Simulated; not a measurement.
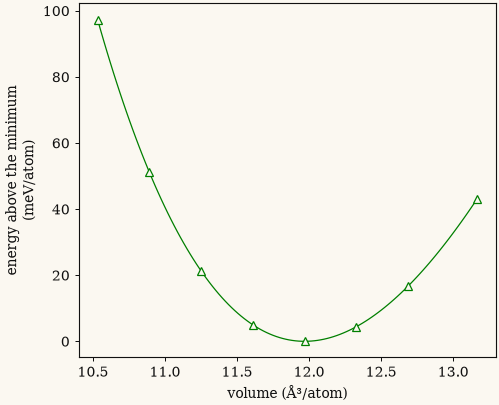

The plot gives the computed energy above the minimum against volume for Cu, space group P6_3/mmc (No. 194).

The given structure:
```cif
data_structure
_symmetry_space_group_name_H-M 'P 1'
_symmetry_Int_Tables_number 1
_cell_length_a 2.5650
_cell_length_b 2.5650
_cell_length_c 4.2013
_cell_angle_alpha 90.000
_cell_angle_beta 90.000
_cell_angle_gamma 120.000
_cell_volume 23.94
loop_
_atom_site_label
_atom_site_type_symbol
_atom_site_fract_x
_atom_site_fract_y
_atom_site_fract_z
_atom_site_occupancy
Cu1 Cu 0.66667 0.33333 0.75000 1
Cu2 Cu 0.33333 0.66667 0.25000 1
```

Method: third-order Birch-Murnaghan fit to density functional energies at scaled volumes of the given relaxed cell, shape and atoms relaxed at each volume (as far as symmetry leaves them free); energies count from the fitted minimum; plane waves with PAW datasets, Γ-centred k mesh. Level: PBE, no spin polarisation.

wave cutoff 420 eV; k mesh 24×24×14; occupations Gaussian; smearing width 0.1 eV.

From this curve and the settings, what does the calculation give for the pressure at the same points?

The pressure falls from 24.66 GPa at volume 10.532 Å³/atom to −10.45 GPa at 13.166 Å³/atom, and changes sign near 11.97 Å³/atom.

```tsv
volume (Å³/atom)	pressure (GPa)
10.532	24.66
10.892	16.73
11.251	10.12
11.610	4.61
11.969	0.00
12.328	-3.83
12.687	-7.02
13.166	-10.45
```

Wall time of the runs with 2 atoms in the input, where recorded: PBE fixed-volume relaxation (7 runs), 50 to 69 s each; PBE cell relaxation, 2.4 min. They ran on one thread of Intel Xeon at 2.5 GHz (Skylake/Cascade Lake). Launch command: `dft run input.yaml --threads 1 --pin off --max-ram 2560MiB --backend cpu --events-out ev --progress --plain --runs-dir out`. This isn't a like-for-like benchmark. The hosts were shared with other jobs. The program was a development build.
